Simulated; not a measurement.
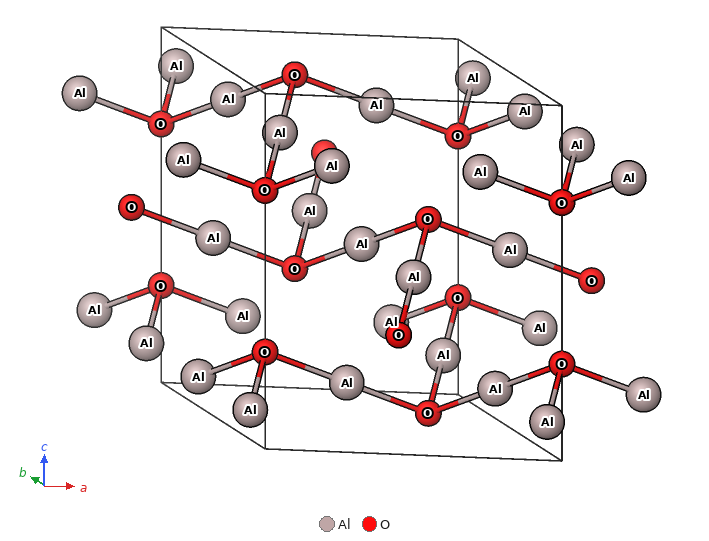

The image is a ball-and-stick drawing of a crystal, viewed slightly off an axis. Thin lines show the conventional unit cell, with boundary atoms drawn in all their periodic places. The first bonded neighbours in the surrounding cells are also shown. Cell: a = 5.92 Å, b = 5.92 Å, c = 7.19 Å, α = 90.00°, β = 90.00°, γ = 120.00°.

Its origin is a random cell made by a generator, so it need not be a real form of the compound. Earlier steps of the study may have refined or changed the cell and positions. It was run through an electronic-structure code as a DFT input.

**Characterise what is shown.**

The solid is Al3O2. Space group: R-3m (No. 166). Lattice: rhombohedral (trigonal R). Atoms per cell: 15 (9 Al, 6 O). Al is surrounded by two O in a linear arrangement at about 1.9 Å. Each O atom is coordinated by three Al in a trigonal pyramidal arrangement at about 1.9 Å. The contacts within bonding distance build Al3O2 layers parallel to (001).

Setup: unnamed code, DFT PBE, scalar-relativistic, plane waves, PAW; 420 eV cutoff, k-points about 0.13 Å⁻¹ apart, Gaussian smearing of 0.1 eV, no spin polarisation.

**Metal or not?**

No gap: in this calculation bands cross the Fermi level.

**How charged are the atoms, by the Bader scheme?**

Al +1.21 e; O -1.81 e.

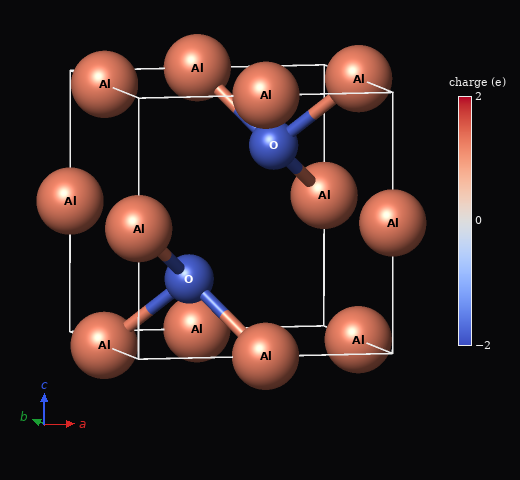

The atoms coloured by those charges. The run's cell of 5 atoms is drawn, so axes and origin can differ from the first picture.

**Does the calculation find this structure at rest?**

Yes. All forces vanish to within 0.01 eV/Å. The pressure is 0.0 GPa, close to zero.

Cost: the PBE single point behind this (5 atoms in its input) took 91 s of wall time on one thread of Intel Xeon 6975P-C (Granite Rapids), with a peak memory of 0.64 GiB. The command was `dft run input.yaml --threads 1 --pin off --max-ram 2560MiB --backend cpu --events-out ev --progress --plain --runs-dir out`. The host was shared, and the program was a development build.
